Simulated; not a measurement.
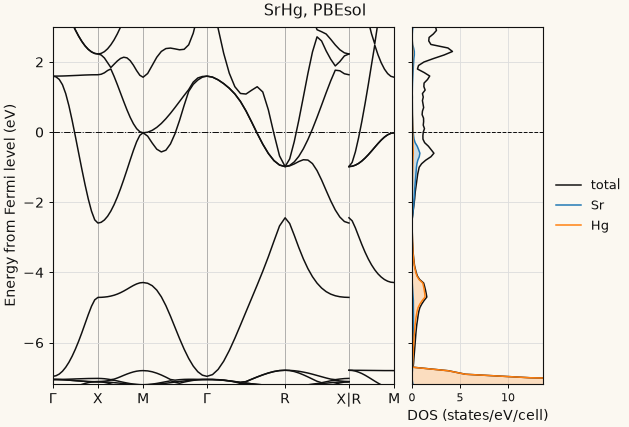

Band structure and density of states. Energies are counted from the Fermi level. The partial curves are projected on Löwdin-orthogonalised atomic shells; they sum to less than the total at higher energies, where shells without a projector contribute.

System: SrHg, space group Pm-3m (No. 221), 2 atoms in the cell, CsCl type; a = 3.91 Å, b = 3.91 Å, c = 3.91 Å, α = 90.00°, β = 90.00°, γ = 90.00°.

DFT PBEsol, scalar-relativistic, plane waves, PAW, no spin polarisation, 8×8×8 k mesh, 420 eV cutoff, Gaussian smearing of 0.05 eV.

**Metal, semiconductor or insulator?**

A metal: 3 bands cross the Fermi level along this path.

**What is the density of states at the Fermi level?**

The density of states at the Fermi level is about 1.2 per eV and cell (mean within 0.25 eV), or 0.59 per atom.

Spin-orbit coupling is left out, which matters for Hg.

The PBEsol single point behind this (2 atoms in its input) took 5.4 s on 4 threads (processor not recorded). The program was a development build.
